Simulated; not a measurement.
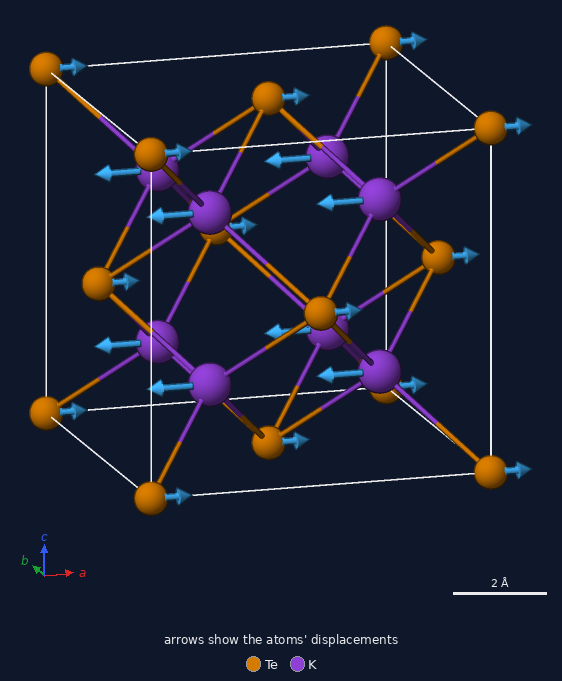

One vibrational mode of a crystal of K₂Te (a generated structure) at a fixed volume at the zone centre. The blue arrows give the relative displacements of the atoms. Style: ball-and-stick. Shown: the conventional cell (4 times the calculation's cell), slightly off an axis. Lengths and directions refer to the drawn axes.

Computed with an electronic-structure code, DFT LDA, scalar-relativistic, plane waves, PAW.

The input:
```yaml
crystal:
  lattice:
    - [0.0, 3.8632, 3.8632]
    - [3.8632, 0.0, 3.8632]
    - [3.8632, 3.8632, 0.0]
  atoms:
    - { symbol: Te, position: [0.0, 0.0, 0.0] }
    - { symbol: K, position: [0.25, 0.25, 0.25] }
    - { symbol: K, position: [0.75, 0.75, 0.75] }
basis:
  ecutwfc: 420
kpoints:
  mp_grid: { grid: [6, 6, 6] }
hamiltonian:
  xc: lda
scf:
  occupations: { method: fixed }
output:
  eigenvalues: true
phonons:
  method: dfpt
  dielectric: true
  rigid_motions: translations
  eigenvectors: true
```

Run as
```bash
dft run input.yaml --threads 1 --pin off --max-ram 1228MiB --backend cpu --events-out ev --progress --plain --runs-dir out
```

Frequencies are those without the non-analytic (LO–TO) term.

> Describe the mode and give its frequency.

This is the T₁u mode (triply degenerate; one member of the set is drawn) at 132 cm⁻¹, the highest optical level, infrared-active by symmetry. The K sublattice moves against the Te sublattice, along a; the kinetic energy is shared as K 62 %, Te 38 %. Its infrared intensity is 4.6 (D/Å)²/amu for the set. The value is the transverse one; the longitudinal partner lies at 159 cm⁻¹.

The LDA phonon run behind this took 3 min (wall time) on one thread (processor not recorded). The program was a development build.
